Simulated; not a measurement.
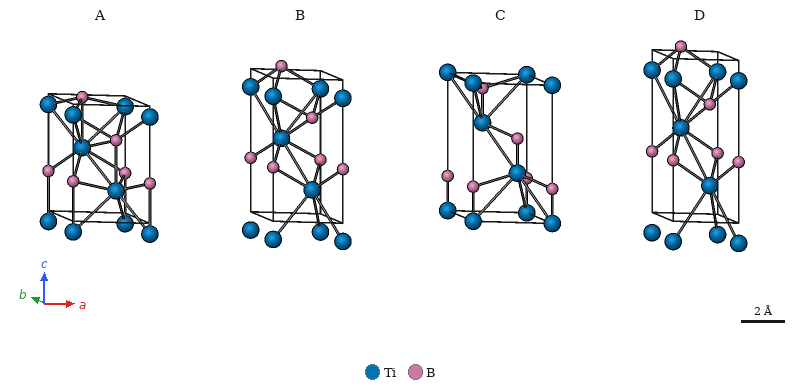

4 geometries from one relaxation of a crystal of TiB (a generated structure, set up in R3m), in shuffled order. Style: ball-and-stick. Shown: the cell of the calculation, reduced to other axes, slightly off an axis. Lengths and directions refer to the drawn axes.

Case: stacking ABC.

The calculation used an electronic-structure code, DFT PBEsol, scalar-relativistic, plane waves, PAW. Set-up: plane-wave cutoff 420 eV; k-point mesh 12 × 12 × 7; occupations gaussian; smearing width 0.1 eV; no spin polarisation; cell and atoms relaxed; force threshold 0.01 eV/Å; at most 45 steps.

> Order the frames from highest to lowest energy.

C, A, B, D. They are steps 0, 4, 8, 18, at +1823 meV per atom, +281 meV per atom, +48.5 meV per atom relative to the last. The largest moves relative to the cell, 0.97 Å, are those of Ti and B atoms. Largest moves by element: B 0.97 Å, Ti 0.97 Å. Cell: a = b 3.830 → 3.172 Å (−17.2 %), c 6.620 → 7.790 Å (+17.7 %). Volume −19.3 %. Some distances before and after: B–Ti 1.655 → 3.895 Å, B–Ti 3.535 → 2.245 Å, Ti–Ti 3.830 → 3.172 Å, Ti–Ti 3.124 → 3.177 Å. New near contacts form: B–Ti (3.53 → 2.24 Å). Near contacts open: B–Ti (1.65 → 3.89 Å). Among the angles between lasting bonds that change: Ti–B–Ti 114.3° → 89.9°. The space group (tolerance 0.01 Å) goes from R3m (No. 160) to Fm-3m (No. 225). Over 16 accepted moves (18 points after the start) the energy falls by 1823 meV per atom. The largest force component goes from 9.2 to under 0.0001 eV/Å. The pressure goes from 21.01 to 0.01 GPa. The SCF was repeated twice at an unchanged geometry on a basis and grid sized afresh for the cell, which shifted the energy by 3.1 meV per atom at most.

The PBEsol cell relaxation behind this (6 atoms in its input) took 8.2 min on one thread of Arm Neoverse V2, with a peak memory of 0.49 GiB. Command: `dft run input.yaml --threads 1 --pin off --max-ram 2560MiB --backend cpu --events-out ev --progress --plain --runs-dir out`. The host was shared, and the program was a development build.
